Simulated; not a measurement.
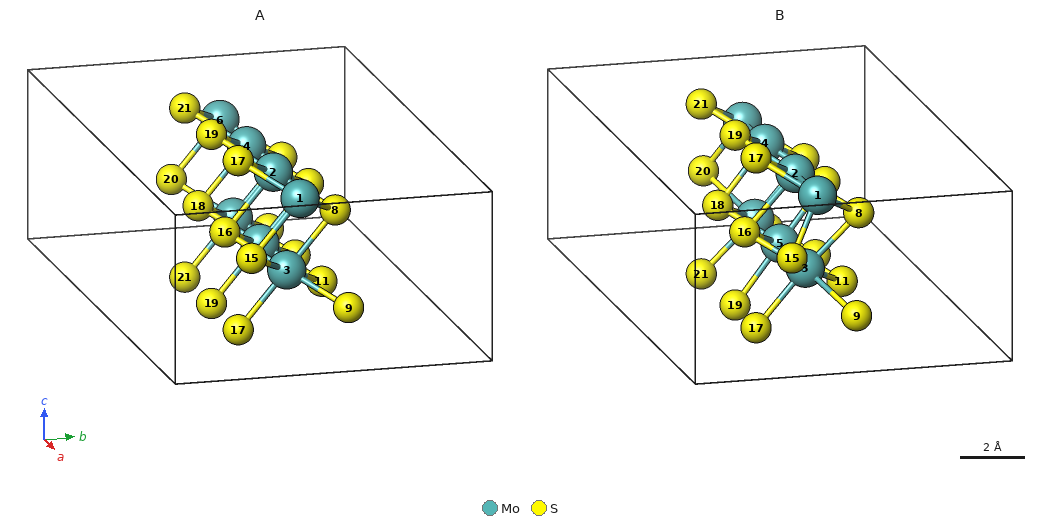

Two geometries of a wire of composition MoS2, drawn at one scale. One is the start of a relaxation, the other its converged end. The picture is a ball-and-stick view of the cell of the calculation, with the vacuum cut short (origin shifted), seen slightly off an axis.

Computed with DFT PBE, scalar-relativistic, plane waves, PAW. (plane-wave cutoff 420 eV; k-point mesh 1 × 1 × 10; occupations gaussian; smearing width 0.05 eV; no spin polarisation; cell relaxed at fixed a, b, alpha, beta, gamma; force threshold 0.02 eV/Å; at most 45 steps)

### Which geometry has the lower energy?

Structure B is the relaxed one. Case: armchair ribbon, 7 formula units a period. The energy falls by 5.102 eV per cell of the calculation in 7 accepted moves (9 points after the start). The largest force component goes from 5.1 to 0.0077 eV/Å. The line search rejected the trial step at point 7 of the run, counted from 0. The SCF was repeated once at an unchanged geometry on a basis and grid sized afresh for the cell, which shifted the energy by 0.2 meV per cell of the calculation at most. The largest moves, 0.74 Å, are those of S atoms. By element the largest moves are S 0.74 Å, Mo 0.31 Å. Along the periodic axis the drawn cell goes c 5.531 → 5.555 Å (+0.4 %). Some distances before and after: S–S 3.664 → 2.934 Å, Mo–Mo 3.193 → 2.670 Å, Mo–S 2.430 → 2.708 Å, Mo–S 2.430 → 2.202 Å. Among the angles between lasting bonds that change: S–Mo–S 180.0° → 136.8°, S–Mo–S 97.9° → 65.6°, S–Mo–S 180.0° → 158.2°.

Run time: the PBE cell relaxation behind this (21 atoms in its input) took 6.4 min of wall time on 4 threads of Intel Xeon Platinum 8259CL (Skylake/Cascade Lake), with a peak memory of 3.8 GiB. Command: `dft run input.yaml --threads 4 --pin off --max-ram 11264MiB --backend cpu --events-out ev --progress --plain --runs-dir out`. The host was shared with other jobs. The program was a development build.
